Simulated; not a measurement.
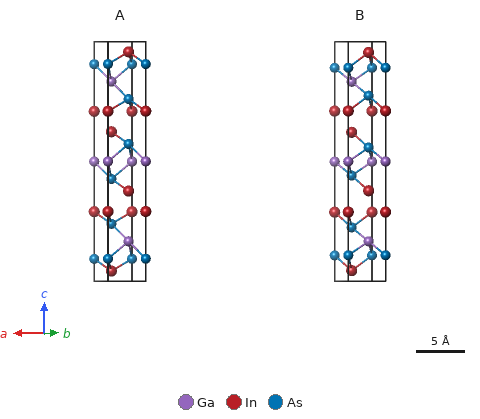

Two geometries of crystalline In2GaAs2 (a generated structure, set up in R-3m), drawn at one scale. One is the start of a relaxation, the other its converged end. A ball-and-stick model of the conventional cell (3 times the calculation's cell), seen from a free direction. Lengths and directions refer to the drawn axes.

The calculation used DFT, PAW plane waves, PBE. (plane-wave cutoff 420 eV; k-point mesh 6 × 6 × 6; occupations fermi dirac; smearing width 0.1 eV; no spin polarisation; cell and atoms relaxed; force threshold 0.03 eV/Å; at most 80 steps)

Q: Which one is relaxed?

A: Structure B is the relaxed one. The start is a swapped structure. Over 4 accepted moves (5 points after the start) the energy falls by 0.435 eV per cell of the calculation. The largest force component goes from 1 to 0.00089 eV/Å. The pressure goes from 1.64 to −0.03 GPa. At 1 point the geometry stayed and the basis and grid were re-selected for the new cell (energy shift of 0.7 meV per cell of the calculation at most each time). The largest moves relative to the cell, 0.37 Å, are those of As atoms. By element the largest moves are As 0.37 Å, In 0.04 Å. Ga stays in place. The volume changes by −2.5 %, with a = b 4.048 → 3.998 Å (−1.2 %), c 25.366 → 25.346 Å (−0.1 %). Some distances before and after: As–Ga 2.980 → 2.742 Å, As–In 2.672 → 2.819 Å. Bond angles that change, for instance: In–As–In 98.5° → 90.3°, As–In–As 98.5° → 90.3°, Ga–As–Ga 85.6° → 93.6°. The space group stays R-3m (No. 166).

Timing: the run behind this (5 atoms in its input) took 89 s of wall time on 2 threads (processor not recorded). Command: `dft run input.yaml --threads 2 --pin off --max-ram 2560MiB --backend cpu --events-out ev --progress --plain --runs-dir out`. The program was a development build.
